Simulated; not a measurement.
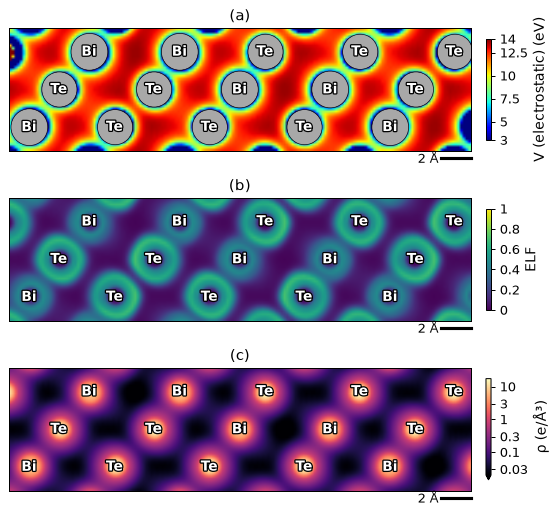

The picture shows: Bi₂Te₃. (a) electrostatic potential energy of an electron; (b) electron localisation function; (c) valence charge density (pseudo) on the (110) plane of the conventional cell. Grey discs cover the atomic cores in the potential map.

Space group R-3m; a generated structure, not necessarily the stable one; built by placing these elements on a known structure type.

Level of theory: DFT PBEsol, scalar-relativistic, plane waves, PAW.

In a PAW calculation such maps are meaningful between the atoms, not at the nuclei.

The calculation's input:

```
crystal:
  lattice:
    - [2.191963565, 1.2655307543, 10.1752982818]
    - [-2.191963565, 1.2655307543, 10.1752982818]
    - [0.0, -2.5310615087, 10.1752982818]
  atoms:
    - { symbol: Bi, position: [0.399, 0.399, 0.399] }
    - { symbol: Bi, position: [0.601, 0.601, 0.601] }
    - { symbol: Te, position: [0.0, 0.0, 0.0] }
    - { symbol: Te, position: [0.208, 0.208, 0.208] }
    - { symbol: Te, position: [0.792, 0.792, 0.792] }
basis:
  ecutwfc: 420
kpoints:
  mp_grid: { grid: [9, 9, 9] }
hamiltonian:
  xc: pbesol
scf:
  occupations: { method: gaussian, width: 0.01 }
output:
  forces: true
  stress: true
  eigenvalues: true
  write_density: true
  write_potential: true
  elf: true
  volumetric_format: npy
relax:
  adjacent_minimum: "off"
  f_tol: 0.005
  max_steps: 80
  cell: { stress_tol: 0.05 }
```

Launched as:

```sh
dft run input.yaml --threads 8 --pin off --max-ram 15360MiB --backend cpu --events-out ev --progress --plain --runs-dir out
```

Below, planes, directions and counts refer to the conventional cell (a = 4.38 Å, b = 4.38 Å, c = 30.29 Å, α = 90.00°, β = 90.00°, γ = 120.00°).

The fields are those of the run's last geometry, not of the input's.

Question: Read the bonding off the picture.

Answer: Atoms in the plane: Bi and Te.
Bi–Te (3.06 Å): the density is about 0.29 e/Å³ at the midpoint; the ELF peaks at about 0.65 in the valence shell of Te, 1.3 Å from its nucleus, and drops to about 0.35 between the two atoms.
Bi–Te (3.23 Å): ρ is about 0.21 e/Å³ halfway; the ELF peaks at about 0.65 in the valence shell of Te, 1.3 Å from its nucleus, and drops to about 0.30 between the two atoms.
Between the atoms the lowest density in this plane is 0.01 e/Å³.
The features right at Bi lie inside the PAW spheres, where the map follows smoothed inner orbitals and isn't to be read closely.
Outside the cores the potential energy rises away from the atoms and is highest about 2.8 Å from the nearest atoms; its zero is arbitrary.

Time and hardware: the PBEsol cell relaxation behind this (5 atoms in its input) took 50 s on 8 threads of Arm Neoverse V1, with a peak memory of 0.94 GiB. The host was shared, and the program was a development build.
